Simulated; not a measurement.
**What a change does: geometry relaxation on Al**

System: Al (1 atom in the cell).
Method of run A: Kohn-Sham DFT of a periodic cell, PBE0, built-in PAW, no spin polarisation.

The structure was built on a prototype by a generator; it need not be a known phase. Text and figures count atoms from 1; the logs count them from 0 in places.

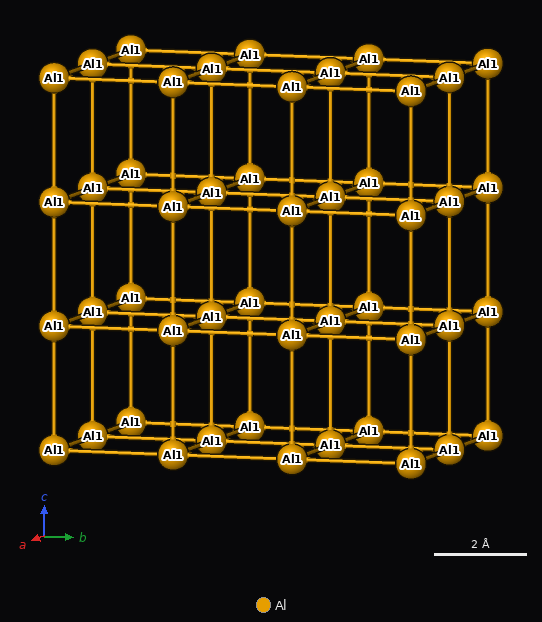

The structure as given in the input (ball-and-stick view of the cell of the calculation, repeated 2 × 3 × 3, seen slightly off an axis; atoms are numbered from 1 in the order of the input). An atom can appear more than once, as a periodic image. Near neighbours in the periodic cell (some may lie outside the picture): Al has 6 Al at 2.72 Å.

**Input file, run A**
```yaml
crystal:
  lattice:
    - [2.72176, 0.0, 0.0]
    - [0.0, 2.72176, 0.0]
    - [0.0, 0.0, 2.72176]
  atoms:
    - { symbol: Al, position: [0.0, 0.0, 0.0] }
hamiltonian:
  xc: pbe0
  pseudopotentials: { kind: paw }
kpoints:
  mp_grid: { grid: [5, 5, 5] }
scf:
  occupations: { method: fermi_dirac, width: 0.05 }
output:
  forces: true
  stress: true
  eigenvalues: true
relax:
  f_tol: 0.01
  max_steps: 40
  cell: { stress_tol: 0.05 }
```

Hardware: 1 × NVIDIA H100 80GB HBM3, 2 threads of AMD EPYC (Zen 3), 288 GiB of memory available, shared host.

**Output, shortened to warnings, some set-up lines, iterations and results (run A)**
```
Basis set: ecut = 420 eV, 389 PW (Γ), exchange–correlation on 40×40×40 points (8 copies of the dense FFT grid, shifted against one another)
Symmetry: 48 space group operations
k-points: 10 of 125
Initial density: superposition of atomic densities (neutral atoms: chi_scale 0, normalization atom), corrected by the library's trained network
[...]
SCF iter   1: F=—  HF=-537.171460 eV  |F-HF|=—  |Δ(HF+E_count)|=         —  Δρ=2.24e-3  dr2=1.49e-3  ethr=1.77e-3  ⟨swp⟩=6.4  Hψ=308  notcnv=0
SCF iter   2: F=—  HF=-537.171209 eV  |F-HF|=—  |Δ(HF+E_count)|=   2.51e-4  Δρ=1.02e-3  dr2=3.01e-4  ethr=4.98e-5  ⟨swp⟩=3.2  Hψ=115  notcnv=0  defer=1
SCF iter   3: F=—  HF=-537.171171 eV  |F-HF|=—  |Δ(HF+E_count)|=   3.76e-5  Δρ=5.16e-5  dr2=3.77e-7  ethr=6.22e-9  ⟨swp⟩=4.9  Hψ=193  notcnv=0
SCF iter   4: F=—  HF=-537.171172 eV  |F-HF|=—  |Δ(HF+E_count)|=   3.42e-7  Δρ=8.93e-6  dr2=2.01e-8  ethr=5.07e-9  ⟨swp⟩=3.1  Hψ=91  notcnv=0
SCF iter   5: F=—  HF=-537.171172 eV  |F-HF|=—  |Δ(HF+E_count)|=   6.22e-9  Δρ=1.35e-6  dr2=4.70e-10  ethr=2.71e-10  ⟨swp⟩=2.2  Hψ=76  notcnv=0
[... 51 lines ...]
SCF 8 converged in 3 iterations: F = -537.621257 eV  dr2 = 4.95e-12
SCF iter   1: F=—  HF=-537.621257 eV  |F-HF|=—  |Δ(HF+E_count)|=         —  Δρ=1.38e-7  dr2=2.20e-12  ethr=3.33e-12  ⟨swp⟩=14.7  Hψ=489  notcnv=0
SCF iter   2: F=-537.621257 eV  HF=-537.621257 eV  |F-HF|=0.00e0  |Δ(HF+E_count)|=  1.14e-13  Δρ=5.45e-8  dr2=5.06e-13  ethr=1.00e-12  ⟨swp⟩=2.0  Hψ=74  notcnv=0
SCF 9 converged in 2 iterations: F = -537.621257 eV  dr2 = 5.06e-13
relax step   4: F+E_penalty+E_count = -537.62125714 eV  Δ(F+E_penalty+E_count) = +6.240e-5 eV  max|allowed force component| = 0.000e0 eV/Å  Δτ_max = 0.0000 Å  P = -0.009 GPa  …
basis re-selected at this cell: Δ(F+E_penalty+E_count) = +6.240e-5 eV, ΔP = -0.007 GPa vs the last step (what re-selecting the basis moved, of the pressure what is left beyond the Pulay correction that the steps carried, after the strain that the cell walked since its last selection, with what the …
hybrid SCF converged: 2 outer / 5 inner (+0 warm-up), last move |dexx| = 3.71e-13 eV, tail = 1.06e-12 eV
Stability not checked: this state was not tested for a lower state beside it, because the functional holds exact exchange (a hybrid, or Hartree-Fock), whose exchange loop this test does not read (fock_operator; see scf.lower_state_search)
Free energy (F): -537.621257 eV
Frozen-core exchange: fock
Harris-Foulkes:  -537.621257 eV  (|F-HF|=0.00e0)
Internal energy: -537.615459 eV  (E = F + TS)
E sigma→0 (E₀):  -537.618358 eV
Entropy (-TS):   -0.005798 eV (-5.798 meV/atom)
Fermi energy:    5.439934 eV
--- Per-component energies (eV) ---
  E_band       = 3.070714
  E_kinetic    = 21.042068
  E_local      = 4.861167  (includes V_loc(G=0)·N_el)
  E_nonlocal   = 10.616016
  E_hartree    = 0.386195
  E_xc         = -30.257124
  E_vxc        = -21.876392  (∫ρ·V_xc dr)
  E_exx        = -4.325401  (= α·E_x^exact, valence–valence)
  E_paw        = -471.952664  (= ΣΔE_a)
  E_vpaw       = -3.693730  (= ΣTr[D̂ρ^β])
  E_aug_tail   = -0.000002  (compensation charges beyond the density's cutoff)
  E_ewald      = -67.941639
  E_core_change = -0.044075  (= ΣΔE_core)
  E_smearing   = -0.005798  (= −TS)
  E_closure    = -0.000000  (closes the sum)
  Σ components = -537.621257   (vs F -537.621257, Δ=-1.14e-13)
--- Forces (eV/Å), atoms counted from 1 ---
  atom   1  Al     0.00000000    -0.00000000    -0.00000000
  max |Σ_I F_I| component: 8.22e-33 eV/Å
--- Stress (GPa, compression-positive) ---
       -0.008773       0.000000      -0.000000
        0.000000      -0.008773       0.000000
       -0.000000       0.000000      -0.008773
  P = ⅓ Tr σ = -0.0088 GPa (-0.088 kbar)
--- Relaxed structure (3 steps of the walk, 3 accepted, 1 SCFs on fresh bases) ---
  F+E_penalty+E_count = -537.62125714 eV   max|allowed force component| = 0.000e0 eV/Å   (the final SCF, on the basis selected at the relaxed cell)
  cell:  # Å, volume = 19.8152 Å³
    - [2.706033482104285, 2.4395112628904986e-33, -1.2839532962581572e-34]
[...]
```

The input of run B differs as follows (lines with − go, lines with + come):
```diff
-  xc: pbe0
+  xc: hse06
```

What does this change do to the results?

The total energies belong to different methods, so their difference says nothing on which is more stable or more accurate. The volume per atom goes from 19.82 to 19.89 Å³. The functional changes from PBE0 to HSE06. On the same kind of shared host run B took about 0.5 times as long.

**Output, shortened to warnings, some set-up lines, iterations and results (run B)**
```
Basis set: ecut = 420 eV, 389 PW (Γ), exchange–correlation on 40×40×40 points (8 copies of the dense FFT grid, shifted against one another)
Symmetry: 48 space group operations
k-points: 10 of 125
Initial density: superposition of atomic densities (neutral atoms: chi_scale 0, normalization atom), corrected by the library's trained network
[...]
SCF iter   1: F=—  HF=-537.171187 eV  |F-HF|=—  |Δ(HF+E_count)|=         —  Δρ=2.24e-3  dr2=1.50e-3  ethr=1.77e-3  ⟨swp⟩=6.4  Hψ=308  notcnv=0
SCF iter   2: F=—  HF=-537.170935 eV  |F-HF|=—  |Δ(HF+E_count)|=   2.52e-4  Δρ=1.02e-3  dr2=3.01e-4  ethr=4.99e-5  ⟨swp⟩=3.2  Hψ=116  notcnv=0  defer=1
SCF iter   3: F=—  HF=-537.170897 eV  |F-HF|=—  |Δ(HF+E_count)|=   3.78e-5  Δρ=5.13e-5  dr2=3.71e-7  ethr=6.25e-9  ⟨swp⟩=4.9  Hψ=191  notcnv=0
SCF iter   4: F=—  HF=-537.170897 eV  |F-HF|=—  |Δ(HF+E_count)|=   3.39e-7  Δρ=8.89e-6  dr2=1.99e-8  ethr=5.19e-9  ⟨swp⟩=3.1  Hψ=91  notcnv=0
SCF iter   5: F=—  HF=-537.170897 eV  |F-HF|=—  |Δ(HF+E_count)|=   6.15e-9  Δρ=1.32e-6  dr2=4.52e-10  ethr=2.78e-10  ⟨swp⟩=2.2  Hψ=76  notcnv=0
[... 26 lines ...]
SCF 6 converged in 3 iterations: F = -537.485658 eV  dr2 = 2.27e-12
SCF iter   1: F=—  HF=-537.485658 eV  |F-HF|=—  |Δ(HF+E_count)|=         —  Δρ=1.34e-7  dr2=2.45e-12  ethr=3.33e-12  ⟨swp⟩=12.8  Hψ=397  notcnv=2
SCF iter   2: F=-537.485658 eV  HF=-537.485658 eV  |F-HF|=1.14e-13  |Δ(HF+E_count)|=  4.55e-13  Δρ=6.37e-8  dr2=4.88e-13  ethr=1.00e-12  ⟨swp⟩=2.0  Hψ=74  notcnv=0
SCF 7 converged in 2 iterations: F = -537.485658 eV  dr2 = 4.88e-13
relax step   3: F+E_penalty+E_count = -537.48565831 eV  Δ(F+E_penalty+E_count) = +6.359e-5 eV  max|allowed force component| = 0.000e0 eV/Å  Δτ_max = 0.0000 Å  P = +0.027 GPa  …
basis re-selected at this cell: Δ(F+E_penalty+E_count) = +6.359e-5 eV, ΔP = -0.006 GPa vs the last step (what re-selecting the basis moved, of the pressure what is left beyond the Pulay correction that the steps carried, after the strain that the cell walked since its last selection, with what the …
hybrid SCF converged: 2 outer / 5 inner (+0 warm-up), last move |dexx| = 3.55e-15 eV, tail = 9.94e-13 eV
Stability not checked: this state was not tested for a lower state beside it, because the functional holds exact exchange (a hybrid, or Hartree-Fock), whose exchange loop this test does not read (fock_operator; see scf.lower_state_search)
Free energy (F): -537.485658 eV
Frozen-core exchange: fock
Harris-Foulkes:  -537.485658 eV  (|F-HF|=1.14e-13)
Internal energy: -537.479821 eV  (E = F + TS)
E sigma→0 (E₀):  -537.482740 eV
Entropy (-TS):   -0.005837 eV (-5.837 meV/atom)
Fermi energy:    5.523125 eV
--- Per-component energies (eV) ---
  E_band       = 4.125168
  E_kinetic    = 21.014349
  E_local      = 4.757998  (includes V_loc(G=0)·N_el)
  E_nonlocal   = 10.630843
  E_hartree    = 0.395790
  E_xc         = -31.956697
  E_vxc        = -23.023222  (∫ρ·V_xc dr)
  E_exx        = -3.166889  (= α·E_x^exact, valence–valence)
  E_paw        = -471.259035  (= ΣΔE_a)
  E_vpaw       = -3.712598  (= ΣTr[D̂ρ^β])
  E_aug_tail   = -0.000002  (compensation charges beyond the density's cutoff)
  E_ewald      = -67.851328
  E_core_change = -0.044848  (= ΣΔE_core)
  E_smearing   = -0.005837  (= −TS)
  E_closure    = -0.000000  (closes the sum)
  Σ components = -537.485658   (vs F -537.485658, Δ=1.14e-13)
--- Forces (eV/Å), atoms counted from 1 ---
  atom   1  Al    -0.00000000     0.00000000     0.00000000
  max |Σ_I F_I| component: 1.34e-32 eV/Å
--- Stress (GPa, compression-positive) ---
        0.027127      -0.000000       0.000000
       -0.000000       0.027127      -0.000000
        0.000000      -0.000000       0.027127
  P = ⅓ Tr σ = 0.0271 GPa (0.271 kbar)
--- Relaxed structure (2 steps of the walk, 2 accepted, 1 SCFs on fresh bases) ---
  F+E_penalty+E_count = -537.48565831 eV   max|allowed force component| = 0.000e0 eV/Å   (the final SCF, on the basis selected at the relaxed cell)
  cell:  # Å, volume = 19.8945 Å³
    - [2.7096352408714894, 1.2839532962581572e-34, 9.629649721936178e-35]
[...]
```

**The two runs side by side**

| quantity | run A | run B |
| --- | --- | --- |
| outcome | converged | converged |
| free energy per atom (eV) | −537.6213 | −537.4857 |
| energy per atom, smearing taken to zero (eV) | −537.6184 | −537.4827 |
| gap on the mesh (eV) | 0.00 | 0.00 |
| pressure (GPa) | −0.01 | 0.03 |
| volume per atom (Å³) | 19.82 | 19.89 |
| largest force (eV/Å) | 0.000 | 0.000 |
| irreducible k-points | 10 | 10 |
| wall time (shared host) | 16 s | 8.2 s |
